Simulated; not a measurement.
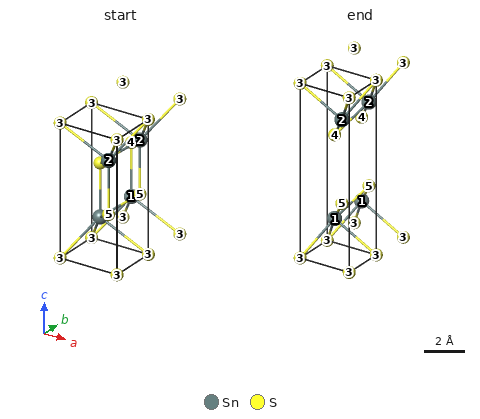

The structure of crystalline Sn₂S₃ (built on the A-type sesquioxide_164 type) (coarse preliminary run) before (left) and after (right) a relaxation, at one scale.

Style: ball-and-stick. Shown: the cell of the calculation, repeated 1 × 2 × 1 with one cell outlined, slightly off an axis.

Case: A-type sesquioxide type (P-3m1, No. 164).

Method: DFT r2SCAN, scalar-relativistic, plane waves, PAW.

Input
```yaml
crystal:
  lattice:
    - [4.5014802137, 0.0, 0.0]
    - [-2.2507401069, 3.8983962197, 0.0]
    - [0.0, 0.0, 7.0035720077]
  atoms:
    - { symbol: Sn, position: [0.3333333333, 0.6666666667, 0.245] }
    - { symbol: Sn, position: [0.6666666667, 0.3333333333, 0.755] }
    - { symbol: S, position: [0.0, 0.0, 0.0] }
    - { symbol: S, position: [0.3333333333, 0.6666666667, 0.645] }
    - { symbol: S, position: [0.6666666667, 0.3333333333, 0.355] }
basis:
  ecutwfc: 500
kpoints:
  mp_grid: { grid: [6, 6, 4] }
hamiltonian:
  xc: r2scan
scf:
  occupations: { method: gaussian, width: 0.1 }
  lower_state_search: "off"
output:
  forces: true
  stress: true
  eigenvalues: true
relax:
  adjacent_minimum: "off"
  f_tol: 0.04
  max_steps: 70
  cell: { stress_tol: 0.4 }
```

Run as
```bash
dft run input.yaml --threads 1 --pin off --max-ram 3072MiB --backend cpu --events-out ev --progress --plain --runs-dir out
```

Q: Describe what moved and what it gained.

A: The energy falls by 253 meV per atom in 10 accepted moves (11 points after the start). Largest force component: 0.49 eV/Å at the start, 0.012 eV/Å at the end. Pressure: −4.25 GPa at the start and 0.07 GPa at the end. The SCF was repeated once at an unchanged geometry on a basis and grid sized afresh for the cell, which shifted the energy by 2.0 meV per atom at most. The largest moves relative to the cell, 0.53 Å, are those of Sn1 and Sn2. Sn2 goes along +c. By element the largest moves are Sn 0.53 Å, S 0.19 Å. The volume changes by −3.7 %, with a = b 4.501 → 3.884 Å (−13.7 %), c 7.004 → 9.063 Å (+29.4 %). Among the contacts that change: Sn1–S4 2.801 → 4.341 Å, Sn1–S3 3.114 → 2.808 Å, Sn1–S5 2.711 → 2.613 Å. Near contacts open: Sn1–S4 (2.80 → 4.34 Å), Sn2–S5 (2.80 → 4.34 Å). Bond angles that change, for instance: Sn1–S5–Sn1 112.3° → 96.0°, S5–Sn1–S5 112.3° → 96.0°. The space group stays P-3m1 (No. 164).

Cost: the r2SCAN cell relaxation behind this (5 atoms in its input) took 2.8 min on one thread of Arm Neoverse V2, with a peak memory of 0.71 GiB. The host was shared, and the program was a development build.
